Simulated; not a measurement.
## Run report: KEuS2, single-point calculation (part 1 of 2)

The run: single-point calculation of KEuS2 (R-3m, 4 atoms in the cell). Method and program: DFT PBEsol+U, scalar-relativistic, plane waves, PAW, Ueff = 6 eV on Eu f, spin-polarised.

The structure was built on a prototype by a generator; it need not be a known phase.

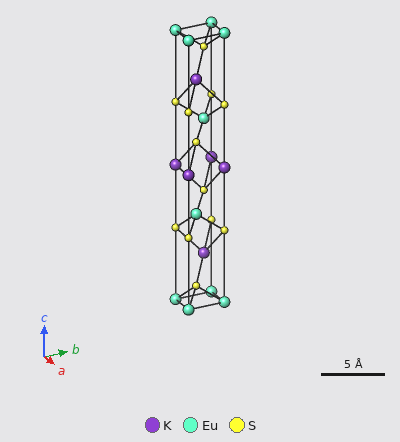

Fig. 1: The structure (ball-and-stick view of the cell 3 times as large as that of the calculation, set on its symmetry axes, seen slightly off an axis).

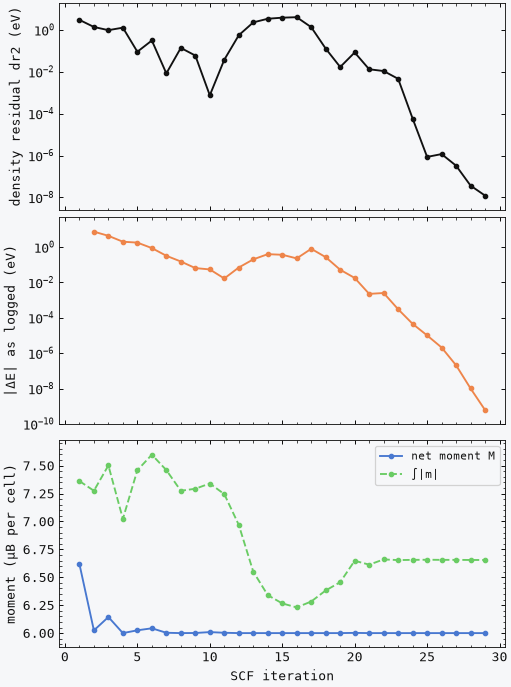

Fig. 2: Convergence of the self-consistent field: density residual dr2, size of the energy change and magnetic moment against the SCF iteration. The residual falls unevenly and jumps up by a factor of two or more 6 times on the way down. The net moment goes from 6.6 to 6.0 μB per cell.

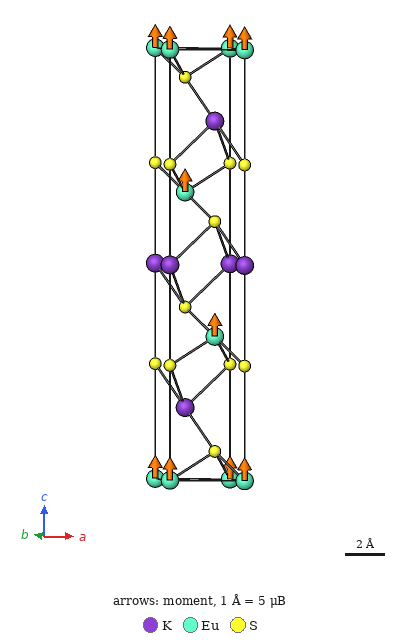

Fig. 3: Magnetic moments of the sites as orange arrows (ball-and-stick view of the cell 3 times as large as that of the calculation, set on its symmetry axes, seen at an oblique angle); small moments hardly show. The run is collinear, so the axis drawn is arbitrary. Site moments: Eu2 (6.19 μB); S3, S4 (−0.13 μB). They are counted near the atoms and needn't add up to the moment of the cell. Atoms are counted from 1 in the order of the input.

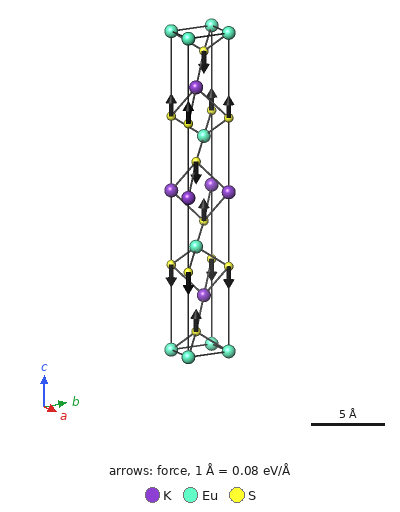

Fig. 4: Forces on the atoms as black arrows (ball-and-stick view of the cell 3 times as large as that of the calculation, set on its symmetry axes, seen slightly off an axis). The largest act on S3, S4 (0.13 eV/Å). Atoms are counted from 1 in the order of the input and aren't labelled in the picture. The geometry is not a stationary point of this energy.

The input and output of the run follow.

### Input
```yaml
crystal:
  lattice:
    - [2.04053368, 1.17810267, 7.40791592]
    - [-2.04053368, 1.17810267, 7.40791592]
    - [0.0, -2.35620534, 7.40791592]
  atoms:
    - { symbol: K, position: [0.5, 0.5, 0.5] }
    - { symbol: Eu, position: [0.0, 0.0, 0.0], spin: 6.0 }
    - { symbol: S, position: [0.2667, 0.2667, 0.2667] }
    - { symbol: S, position: [0.7333, 0.7333, 0.7333] }
basis:
  ecutwfc: 420
kpoints:
  mp_grid: { grid: [6, 6, 6] }
hamiltonian:
  xc: pbesol
  hubbard: { sites: [{ species: Eu, l: f, u_eff: 6.0 }] }
scf:
  occupations: { method: gaussian, width: 0.1 }
  lower_state_search: "off"
output:
  forces: true
  stress: true
  eigenvalues: true
  populations: true
  hubbard: { sites: [{ species: Eu, l: f }] }
magnetization:
  spin_polarized: true
```

Launch command:
```bash
dft run input.yaml --threads 8 --pin off --max-ram 14336MiB --backend cpu --events-out ev --progress --plain --runs-dir out
```

### Output
```
basis.fft_grid_basis auto: the FFT boxes are laid along the combinations [[1, 0, -1], [0, 1, -1], [0, 0, 1]] of the cell's own vectors, 4.081, 4.081 and 7.774 Å long. The dense box has 30×30×54 points. Along the cell's own vectors, as sized, it would have 54×54×54, 3.24 times as many. Of the 12 symmetry operations that the crystal satisfies within crystal.symmetry.tolerance (time reversal apart; of a slab, those that keep its plane) the dense box along the cell's own vectors carries 12, and the one as laid loses 8 of those. basis.fft_grid_basis: typed keeps the cell's own vectors: state it where this run's energies or levels are differenced outside the engine with another run's, or held beside a run that keeps those vectors.
K: projections on atomic orbitals take those of the free atom [Ne] 3s2 3p6 4s1, of charge +0.00 (hamiltonian.pseudopotentials.projection_atoms); the dataset's partial waves leave at most 2.3e-7 of an orbital's norm unspanned inside its sphere
Eu: projections on atomic orbitals take those of the free atom [Kr 4d10] 4f7 5s2 5p6 5d0 6s2, of charge +0.00 (hamiltonian.pseudopotentials.projection_atoms); the dataset's partial waves leave at most 1.0e-3 of an orbital's norm unspanned inside its sphere
S: projections on atomic orbitals take those of the free atom [Ne] 3s2 3p4, of charge +0.00 (hamiltonian.pseudopotentials.projection_atoms); the dataset's partial waves leave at most 1.6e-7 of an orbital's norm unspanned inside its sphere
Engine: dft, aarch64-unknown-linux-gnu
Pseudopotentials: kind: paw
Pseudopotential: K, paw, valence charge 9, recommended cutoff 420 eV (normal), K.paw
Pseudopotential: Eu, paw, valence charge 17, recommended cutoff 420 eV (normal), Eu.paw
Pseudopotential: S, paw, valence charge 6, recommended cutoff 420 eV (normal), S.paw
Functional definition: PBEsol
  exchange = pbesol_x
  correlation = pbesol_c
Crystal: 4 atoms, lattice volume = 106.850 Å³
Basis set: ecut = 420 eV, 2065 PW (Γ), FFT grids on a1−a3, a2−a3, a3, exchange–correlation on 60×60×108 points (8 copies of the dense FFT grid, shifted against one another)
Bands: 27, of which v1, the nominal top of the filled ones, is band 19 counted from 1 (18 counted from 0)
Symmetry: 12 space group operations
Space group: R-3m (ITA 166), of the structure as read, at distance tolerance 4.7e-5 Å
Magnetic group: BNS 166.97 (UNI 1327), of the structure as read, at distance tolerance 4.7e-5 Å
k-points: 32 of 216
Non-local potential: K, projectors of the file, l = 0: 3, l = 1: 2, l = 2: 2
Non-local potential: Eu, projectors of the file, l = 0: 3, l = 1: 2, l = 2: 2, l = 3: 3
Non-local potential: S, projectors of the file, l = 0: 2, l = 1: 2, l = 2: 2
PAW form: soft (Blöchl's): semilocal exchange-correlation on the pseudo side does not see the compensation charge
PAW frozen core: K, regenerated for the run's functional, and the local potential with it (the file was generated under x = pbe(κ = 0.804, μ = 0.2195149727645171), c = pbe(β = 0.06672455060314922))
PAW frozen core: Eu, regenerated for the run's functional, and the local potential with it (the file was generated under x = pbe(κ = 0.804, μ = 0.2195149727645171), c = pbe(β = 0.06672455060314922))
PAW frozen core: S, regenerated for the run's functional, and the local potential with it (the file was generated under x = pbe(κ = 0.804, μ = 0.2195149727645171), c = pbe(β = 0.06672455060314922))
PAW one-centre angular grid: K, 110 points (default); XC on 64 Gauss nodes
PAW one-centre angular grid: Eu, 590 points (default); XC on 64 Gauss nodes
PAW one-centre angular grid: S, 110 points (default); XC on 64 Gauss nodes
Initial density: superposition of atomic densities (chi_scale 0.1, normalization cell, long waves kept (reshape's long-wave potential 0.21 eV rms))
Starting moments: Σ|m| = 6 μB on 1 of 4 sites
Initial wavefunctions: pseudopotential atomic-orbital guess
Functional: x = pbesol(κ = 0.804, μ = 0.12345679012345678), c = pbesol(β = 0.046)
```

The PBEsol+U single point behind this (4 atoms in its input) took 10 s on 8 threads of Arm Neoverse N1, with a peak memory of 0.7 GiB. The host was shared with other jobs. The program was a development build.
